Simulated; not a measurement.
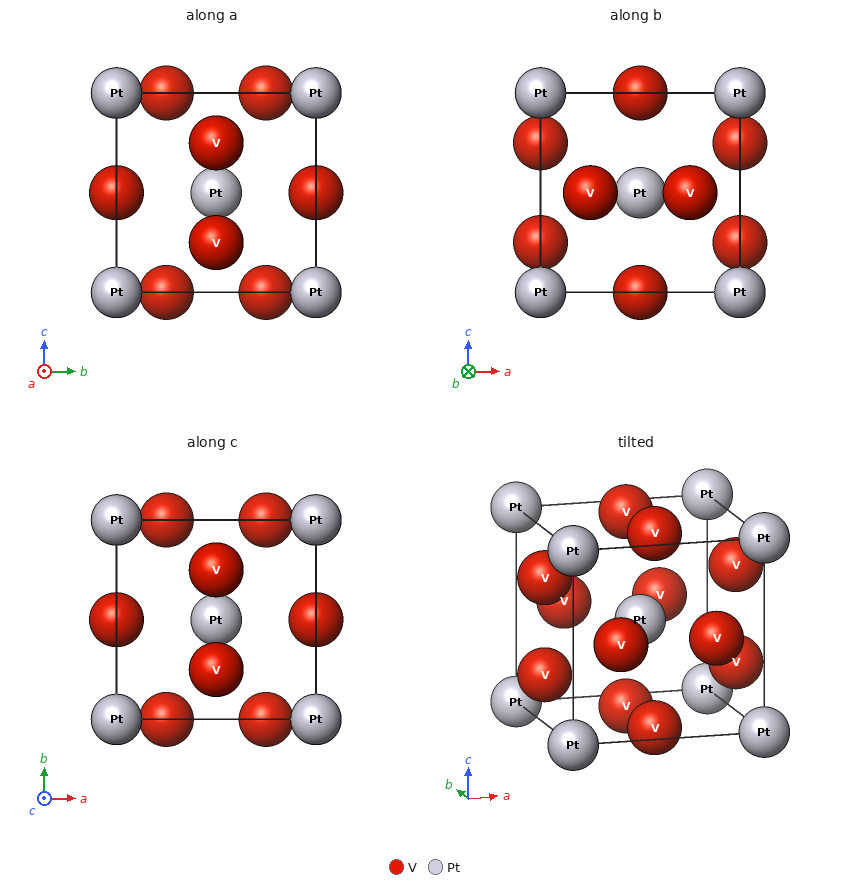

Spheres-only drawing of the structure, looking along the a axis, along the b axis, along the c axis and slightly off an axis. Atoms at the boundary of the conventional unit cell (the box) are drawn once for each face, edge or corner they touch.

Lattice parameters: a = 4.986 Å, b = 4.986 Å, c = 4.986 Å, α = 90.00°, β = 90.00°, γ = 90.00°.

Turn the picture into a table of Wyckoff sites.

Space group Pm-3n (No. 223).
| atom | site | x | y | z |
| --- | --- | --- | --- | --- |
| V | 6c | 0.2500 | 0.0000 | 0.5000 |
| Pt | 2a | 0.0000 | 0.0000 | 0.0000 |

Note that this is a generated cell, made by putting these elements into a known structure type (the compound may or may not exist in this form), and that it hasn't been relaxed. An electronic-structure calculation with the program was run on it.

At this level of theory the cell isn't at rest (stretched, at -22 GPa), so its distances can differ from those at equilibrium, the more so the softer the solid.

Timing: the run behind this (8 atoms in its input) took 1.8 min on one thread (processor not recorded). The program was a development build.
